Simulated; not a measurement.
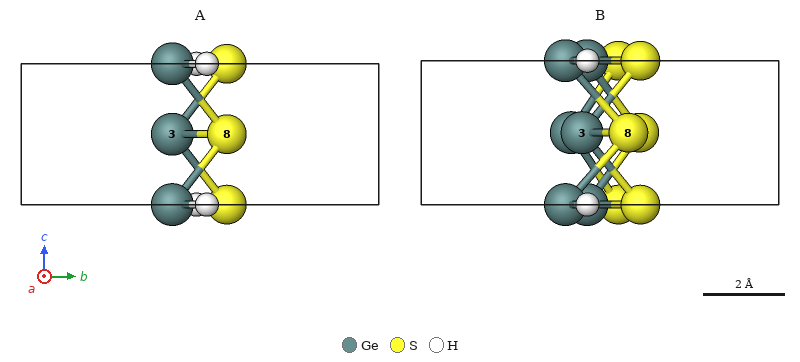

Two geometries of a wire of composition Ge2HS2, drawn at one scale. One is the start of a relaxation, the other its converged end. Style: ball-and-stick. Shown: the cell of the calculation, with the vacuum cut short, along the a axis.

Theory: DFT PBE, scalar-relativistic, plane waves, PAW. Set-up: plane-wave cutoff 420 eV; k-point mesh 1 × 1 × 15; occupations gaussian; smearing width 0.05 eV; no spin polarisation; cell relaxed at fixed a, b, alpha, beta, gamma; force threshold 0.02 eV/Å; at most 45 steps.

Which of the two is the end point?

Answer. Structure B is the relaxed one. Case: zigzag ribbon, 4 formula units a period, edges capped with H. An H atom moves most relative to the centre of the atoms: 0.51 Å. By element the largest moves are H 0.51 Å, Ge 0.43 Å, S 0.34 Å. Along the periodic axis the drawn cell goes c 3.494 → 3.571 Å (+2.2 %). Some distances before and after: Ge–S 2.429 → 2.328 Å, Ge–S 2.429 → 2.349 Å, Ge–S 2.429 → 2.505 Å, Ge–H 1.540 → 1.597 Å. Bond angles that change, for instance: Ge–S–Ge 92.0° → 84.6°, Ge–S–Ge 92.0° → 86.7°, S–Ge–S 92.0° → 94.5°. The energy falls by 0.223 eV per cell of the calculation in 15 accepted moves (17 points after the start). The largest force component goes from 0.85 to 0.019 eV/Å. The line search rejected the trial step at point 10 of the run, counted from 0. The SCF was repeated once at an unchanged geometry on a basis and grid sized afresh for the cell, which shifted the energy by 1.1 meV per cell of the calculation at most.

Timing: the PBE cell relaxation behind this (10 atoms in its input) needed 3.1 min on 4 threads of Intel Xeon Platinum 8259CL (Skylake/Cascade Lake), with a peak memory of 1.4 GiB. Launch command: `dft run input.yaml --threads 4 --pin off --max-ram 11264MiB --backend cpu --events-out ev --progress --plain --runs-dir out`. The host was shared with other jobs. The program was a development build.
